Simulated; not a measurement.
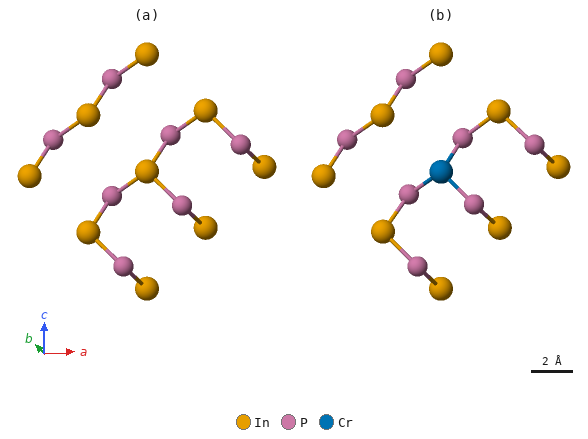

Left: perfect InP. Right: the same region with one point defect, after relaxing the atoms in a supercell of 64 sites. A ball-and-stick model of the atoms within 6.0 Å of one point, in a slice 3.4 Å thick across the line of sight, seen slightly off an axis.

Theory: DFT, PBEsol, PAW, plane waves. Set-up: plane-wave cutoff 420 eV; k-point mesh 1 × 1 × 1; mesh shifted by (0.25, 0.25, 0.25); collinear spin. Fermi-Dirac smearing of 0.01 eV. A uniform background neutralises the charged cell. The axes drawn are those of the host's conventional cell.

Question: Which defect is it?

Answer: An indium atom is replaced by chromium.

The charge state of the cell is −1.

Question: What does the relaxation do around it?

Answer: In the host the In atom has 4 P at 2.55 Å; the Cr atom ends with 4 P at 2.36 to 2.38 Å. Of the host's atoms, a phosphorus atom moves furthest from its site, by 0.22 Å. The Cr atom itself moves 0.06 Å from where it was put. The cell's net moment is 4.00 μB.

Limits of the set-up: the cell is charged, on a uniform background, and energies carry no finite-size correction.

Run time: the run behind this (64 atoms in its input, 2 SCF iterations) took 8 s of wall time on one NVIDIA GB200 GPU, with 8 threads of Arm Neoverse V2. The machine was shared with other jobs. The program was a development build.
